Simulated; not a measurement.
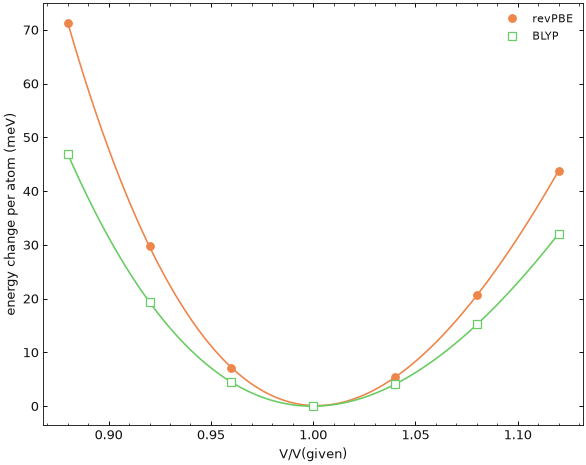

Energy change per atom against V/V(given), with one curve for each functional, for Si (space group Fm-3m).

Settings that differ: revPBE: k mesh 16×16×16; BLYP: k mesh 15×15×15; V(given) differs: revPBE 14.57 Å³/atom, BLYP 16.60 Å³/atom.

The fitted equilibrium volumes, smallest first, are revPBE 14.59, BLYP 16.60 Å³/atom. The fitted bulk moduli, smallest first, are BLYP 51.5, revPBE 84.1 GPa.

How it was computed, with an electronic-structure code: plane-wave DFT, scalar-relativistic PAW made under PBE with cores redone for the functional, no dispersion; the given relaxed cell is scaled uniformly, energy at zero smearing counts from the unscaled cell, pressure at the given Fermi-Dirac smearing is positive in compression. All runs: no spin polarisation.

| setting | value |
| --- | --- |
| wave cutoff | 420 eV |
| smearing width | 0.1 eV |

Time and hardware: 14 timed runs behind this needed 0.72 to 1.5 s of wall time each (median 0.95 s), on 2 threads of Intel Xeon Platinum 8259CL (Skylake/Cascade Lake) or Intel Xeon Platinum 8488C (Sapphire Rapids). The hosts were shared, and the program was a development build.
